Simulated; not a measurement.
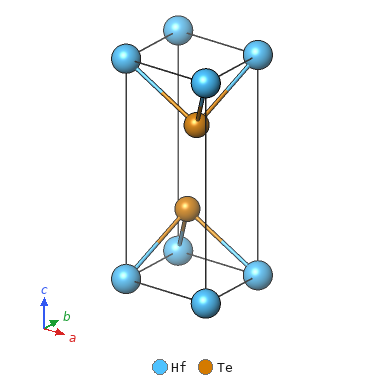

System: HfTe₂, space group P-3m1 (No. 164) (cell built by us, not taken from a database). The picture shows the conventional cell.

Input file:
```
crystal:
  lattice:
    - [3.8760575096, 0.0, 0.0]
    - [-1.9380287548, 3.3567642698, 0.0]
    - [0.0, 0.0, 6.6135822793]
  atoms:
    - { symbol: Hf, position: [0.0, 0.0, 0.0] }
    - { symbol: Te, position: [0.3333333333, 0.6666666667, 0.2696110746] }
    - { symbol: Te, position: [0.6666666667, 0.3333333333, 0.7303889254] }
basis:
  ecutwfc: 420
  ecutrho_ratio: 4
kpoints:
  mp_grid: { grid: [10, 10, 6] }
hamiltonian:
  xc: pbesol
scf:
  occupations: { method: gaussian, width: 0.15 }
output: {}
phonons:
  method: fd
  supercell: [2, 2, 1]
  qpath:
    path:
      - [[0.0, 0.0, 0.0], [0.5, 0.0, 0.0], [0.33333333, 0.33333333, 0.0], [0.0, 0.0, 0.0], [0.0, 0.0, 0.5], [0.5, 0.0, 0.5], [0.33333333, 0.33333333, 0.5], [0.0, 0.0, 0.5]]
      - [[0.5, 0.0, 0.5], [0.5, 0.0, 0.0]]
      - [[0.33333333, 0.33333333, 0.5], [0.33333333, 0.33333333, 0.0]]
    npoints: 6
  temperatures: { t_min: 0, t_max: 1000, t_step: 100 }
```

Command:
```bash
dft run input.yaml --threads 4 --pin off --max-ram 8192MiB --backend cpu --events-out ev --progress --plain --runs-dir out
```

Method: plane-wave density functional theory, PAW datasets, Gaussian smearing 0.15 eV: harmonic lattice thermodynamics at fixed volume from displacements in the supercell given; kB is Boltzmann's constant. Level: PBEsol, no spin polarisation.

PAW set soft_2; wave cutoff 420 eV; k mesh of unit cell 10×10×6; supercell (2, 2, 1).

Describe the result: the phonon free energy and phonon entropy against temperature. The temperature takes the values 100, 200, 300, 400, 500, 600, 700, 800, 900, 1000 K.

The phonon free energy falls from 12 meV/atom at temperature 100 K to −499 meV/atom at 1000 K. The phonon entropy rises from 2.196 kB/atom at temperature 100 K to 8.802 kB/atom at 1000 K. The zero point phonon energy is 19.9 meV/atom.

| temperature (K) | phonon free energy (meV/atom) | phonon entropy (kB/atom) |
| --- | --- | --- |
| 100 | 12 | 2.196 |
| 200 | −15 | 4.052 |
| 300 | −56 | 5.224 |
| 400 | −104 | 6.071 |
| 500 | −160 | 6.733 |
| 600 | −220 | 7.276 |
| 700 | −285 | 7.736 |
| 800 | −353 | 8.134 |
| 900 | −425 | 8.487 |
| 1000 | −499 | 8.802 |

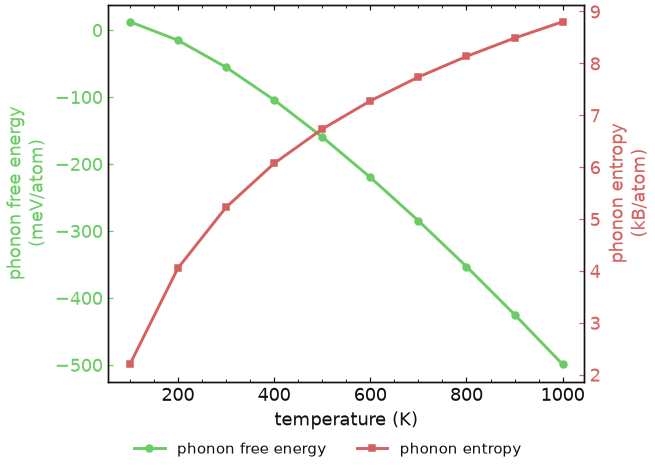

Keep in mind: a metal or a gap under 0.1 eV, low and unstable modes depend on mesh and smearing; no dispersion term, layers or molecules are underbound.

The PBEsol phonon run behind this needed 3.2 min on 4 threads of Arm Neoverse V2, with a peak memory of 2.4 GiB. The host was shared, and the program was a development build.
